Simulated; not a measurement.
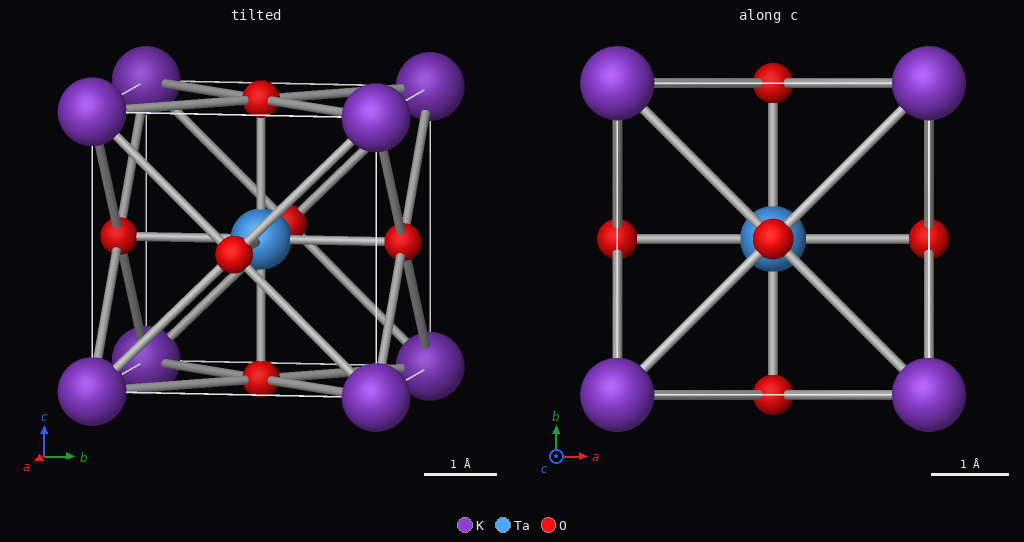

View slightly off an axis and along the c axis, drawn as a ball-and-stick model. One conventional unit cell is outlined, and atoms on its boundary appear in each equivalent place.

KTaO3, space group P4/mmm (No. 123), a = 4.070 Å, b = 4.070 Å, c = 3.963 Å, α = 90.00°, β = 90.00°, γ = 90.00°. The structure comes from a structure type filled with these elements by a generator (whether the compound takes this form wasn't checked). The cell was then strained or its atoms displaced on purpose. It went into a calculation with the program.

This one geometry was computed with an electronic-structure code (DFT, plane waves, PAW) at four levels of theory: PBE, r2SCAN with spin-orbit coupling, r2SCAN and HSE06. It was relaxed with r2SCAN and then strained.

> Which level gives the highest pressure at this volume, and what does that say about its equilibrium volume?

Highest: PBE (-1.1 GPa), which points to the largest equilibrium volume. Lowest, with the smallest volume: r2SCAN with spin-orbit coupling (-6.3 GPa) and HSE06 (-6.7 GPa). Levels within 0.5 GPa of each other can't be told apart.

> How does the band gap change with the level of theory?

PBE: a gap of 2.09 eV, indirect; r2SCAN with spin-orbit coupling: a gap of 2.35 eV, indirect; r2SCAN: a gap of 2.48 eV, indirect; HSE06: a gap of 3.41 eV, indirect.

> Collect the results in a table.

| level | cutoff (eV) | k-mesh of the run's cell | gap (eV) | pressure (GPa) |
| --- | --- | --- | --- | --- |
| PBE | 420 | 6×6×6 | 2.09 | -1.1 |
| r2SCAN with spin-orbit coupling | 500 | 6×6×6 | 2.35 | -6.3 |
| r2SCAN | 500 | 6×6×6 | 2.48 | -6.1 |
| HSE06 | 420 | 4×4×4 | 3.41 | -6.7 |

Gaps are taken on the k-mesh, the band path or extra points of each run.

Run times: 4 timed runs behind this (inputs of 5 atoms) took 1.7 to 28 s of wall time each, on 2 threads of AMD EPYC 7R13 (Zen 3), plus one NVIDIA H100 GPU for 2 of the runs. Of these: PBE single point, 1.7 s on 2 threads; r2SCAN single point, 3.7 s on 2 threads; HSE06 single point, 19 s on one NVIDIA H100 GPU, with 2 threads. The times give a sense of scale, and aren't a controlled comparison. The hosts were shared, and the program was a development build.
